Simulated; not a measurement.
## Field-gradient calculation, with input and output: KBS₄Cl₄O₁₂ (part 3 of 3)

KBS₄Cl₄O₁₂ (44 atoms in the cell); DFT, PBE, plane waves, PAW, no spin polarisation; cutoff 420 eV, 3×3×2 k-mesh, Fermi–Dirac smearing of 0.02 eV. Some settings of this run were made unusual or wrong on purpose.

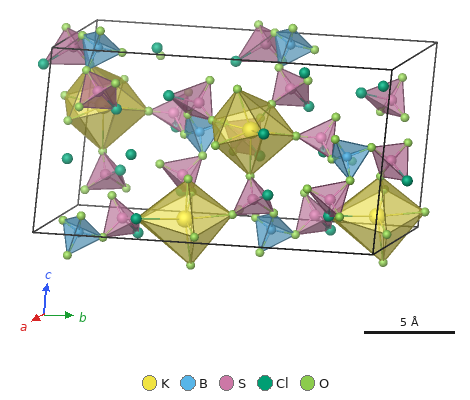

The input geometry (polyhedral view of the cell 2 times as large as that of the calculation, set on its symmetry axes, seen slightly off an axis; polyhedra are completed across the faces of the cell).

## File populations.tsv, continued
```
18	Cl	1_3P	-	5.181047
19	Cl	0_3S	-	1.928111
19	Cl	1_3P	-	5.172111
20	O	0_2S	-	1.633984
20	O	1_2P	-	4.911402
21	O	0_2S	-	1.781957
21	O	1_2P	-	4.927810
22	O	0_2S	-	1.796837
22	O	1_2P	-	4.874620
23	O	0_2S	-	1.636941
23	O	1_2P	-	4.900430
24	O	0_2S	-	1.779925
24	O	1_2P	-	4.911683
25	O	0_2S	-	1.796559
25	O	1_2P	-	4.877977
26	O	0_2S	-	1.641601
26	O	1_2P	-	4.900317
27	O	0_2S	-	1.779522
27	O	1_2P	-	4.911374
28	O	0_2S	-	1.781204
28	O	1_2P	-	4.921544
29	O	0_2S	-	1.637206
29	O	1_2P	-	4.910571
30	O	0_2S	-	1.781872
30	O	1_2P	-	4.917409
31	O	0_2S	-	1.785034
31	O	1_2P	-	4.909019
32	O	0_2S	-	1.633984
32	O	1_2P	-	4.911402
33	O	0_2S	-	1.781957
33	O	1_2P	-	4.927810
34	O	0_2S	-	1.796837
34	O	1_2P	-	4.874620
35	O	0_2S	-	1.636941
35	O	1_2P	-	4.900430
36	O	0_2S	-	1.779925
36	O	1_2P	-	4.911683
37	O	0_2S	-	1.796559
37	O	1_2P	-	4.877977
38	O	0_2S	-	1.641601
38	O	1_2P	-	4.900317
39	O	0_2S	-	1.779522
39	O	1_2P	-	4.911374
40	O	0_2S	-	1.781204
40	O	1_2P	-	4.921544
41	O	0_2S	-	1.637206
41	O	1_2P	-	4.910571
42	O	0_2S	-	1.781872
42	O	1_2P	-	4.917409
43	O	0_2S	-	1.785034
43	O	1_2P	-	4.909019
```

## Outcome

| quantity | value |
| --- | --- |
| outcome | converged |
| space group (tolerance 0.01 Å) | Cc (9) |
| electrons treated | 272 |
| free energy | −32853.2940 eV |
| Fermi energy | 2.546 eV |
| gap on the k-point mesh | 4.58 eV |
| pressure | 1.13 GPa |
| field gradient V_zz (10²¹ V/m²) | K −1.11, K −1.11, B −0.0897, B −0.0897, S −6.13, S −6.23, S −5.77, S −5.88 (the first 8 of 44 sites) |
| largest force (length of the vector) | 0.021 eV/Å |
| hardware | 4 threads of Intel Xeon (Granite Rapids), 192 GiB of memory available, shared host |
| wall time | 2.6 min (CPU time 9.6 min) |
| peak memory | 4.3 GiB |

The input was spoiled on purpose: mixing far too weak (`scf.mixing`). It hardly changed the energy here: the run converged to that of the sound run within 1 meV per atom.
